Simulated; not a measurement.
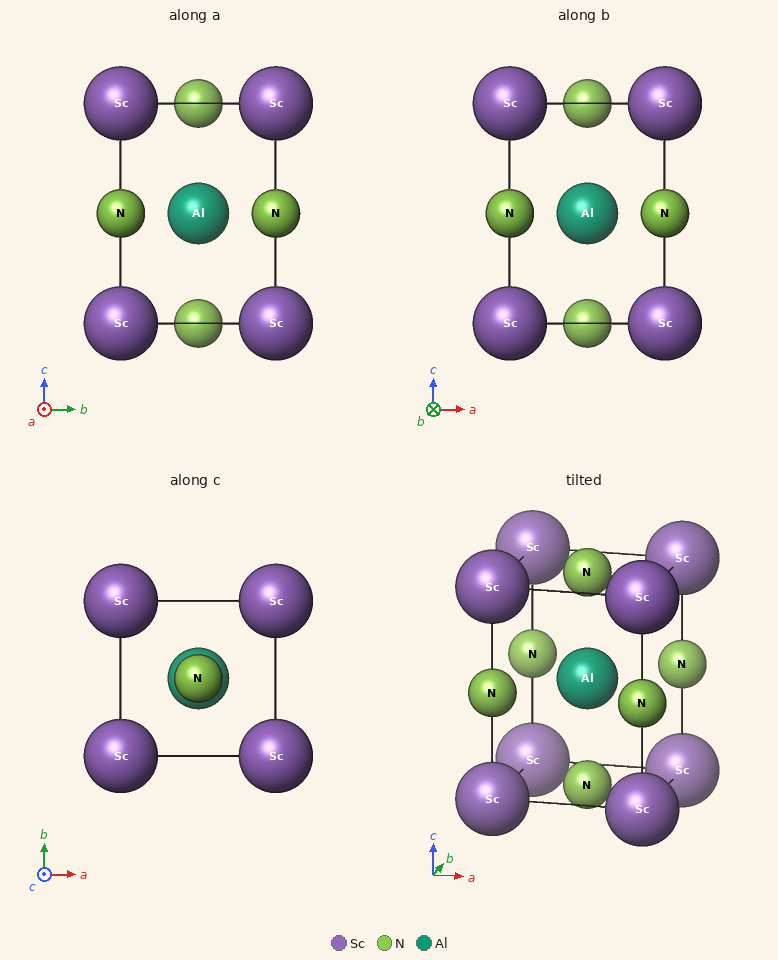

Crystal structure, spheres-only style, seen along the a axis, along the b axis, along the c axis and slightly off an axis. The box is the conventional unit cell; atoms on or close to its faces, edges and corners are drawn wherever they repeat.

Lattice parameters: a = 3.045 Å, b = 3.045 Å, c = 4.319 Å, α = 90.00°, β = 90.00°, γ = 90.00°.

Question: Put the structure into a table of Wyckoff sites.

Answer: Space group P4/mmm (No. 123).
```csv
atom,site,x,y,z
Sc,1a,0.0000,0.0000,0.0000
N,1b,0.0000,0.0000,0.5000
Al,1d,0.5000,0.5000,0.5000
N,1c,0.5000,0.5000,0.0000
```

The structure comes from a structure type filled with these elements by a generator (whether the compound takes this form wasn't checked). Earlier steps of the study may have refined or changed the cell and positions. It was run through an electronic-structure code as a DFT input.

Run time: the PBEsol single point behind this (4 atoms in its input) needed 0.63 s of wall time on 4 threads of Intel Xeon Platinum 8259CL (Skylake/Cascade Lake), with a peak memory of 0.39 GiB. The host was shared, and the program was a development build.
